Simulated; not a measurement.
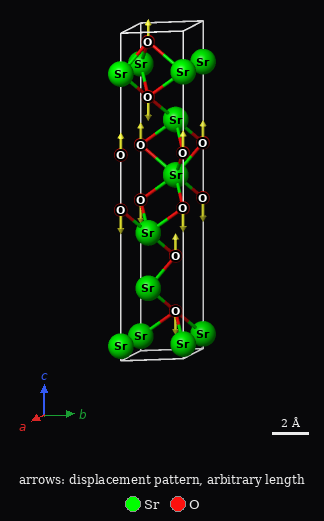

One vibrational mode of crystalline SrO (a generated structure) at the zone centre. The yellow arrows give the relative displacements of the atoms. A ball-and-stick model of the conventional cell (3 times the calculation's cell), seen slightly off an axis. Lengths and directions refer to the drawn axes.

The calculation used an electronic-structure code, DFT PBE, scalar-relativistic, plane waves, PAW.

Input
```yaml
crystal:
  lattice:
    - [1.796056928, 1.0369539509, 6.2509414532]
    - [-1.796056928, 1.0369539509, 6.2509414532]
    - [0.0, -2.0739079017, 6.2509414532]
  atoms:
    - { symbol: Sr, position: [0.124473511, 0.124473511, 0.124473511] }
    - { symbol: Sr, position: [0.9552933472, 0.9552933472, 0.9552933472] }
    - { symbol: O, position: [0.5404703612, 0.5404703612, 0.5404703612] }
    - { symbol: O, position: [0.3716242724, 0.3716242724, 0.3716242724] }
basis:
  ecutwfc: 420
kpoints:
  mp_grid: { grid: [6, 6, 6] }
hamiltonian:
  xc: pbe
scf:
  occupations: { method: fixed }
output:
  eigenvalues: true
phonons:
  method: dfpt
  dielectric: true
  rigid_motions: translations
  eigenvectors: true
  qmesh: [2, 2, 2]
  temperatures: { t_max: 1000, t_step: 100 }
  qpath:
    path:
      - [[0.0, 0.0, 0.0], [-0.5, -0.5, -0.5], [-0.5, -0.18501247, -0.81498753]]
      - [[-0.18501247, 0.18501247, -0.5], [0.0, 0.0, -0.5], [0.0, 0.0, 0.0], [0.0, 0.34250624, -0.34250624]]
      - [[-0.34250624, 0.0, -0.65749376], [-0.5, 0.0, -0.5], [0.0, 0.0, 0.0]]
    npoints: 8
```

Command:
```bash
dft run input.yaml --threads 1 --pin off --max-ram 2560MiB --backend cpu --events-out ev --progress --plain --runs-dir out
```

Frequencies are those without the non-analytic (LO–TO) term.

What mode is this, and where does it lie in the spectrum?

Answer. This is the A₁ mode at 433 cm⁻¹, the highest optical level, infrared- and Raman-active by symmetry. The Sr atoms hardly move; all motion is along c. Its infrared intensity is 0.047 (D/Å)²/amu.

Cost: the PBE phonon run behind this needed 10 min of wall time on one thread of Arm Neoverse V2, with a peak memory of 0.81 GiB. The host was shared, and the program was a development build.
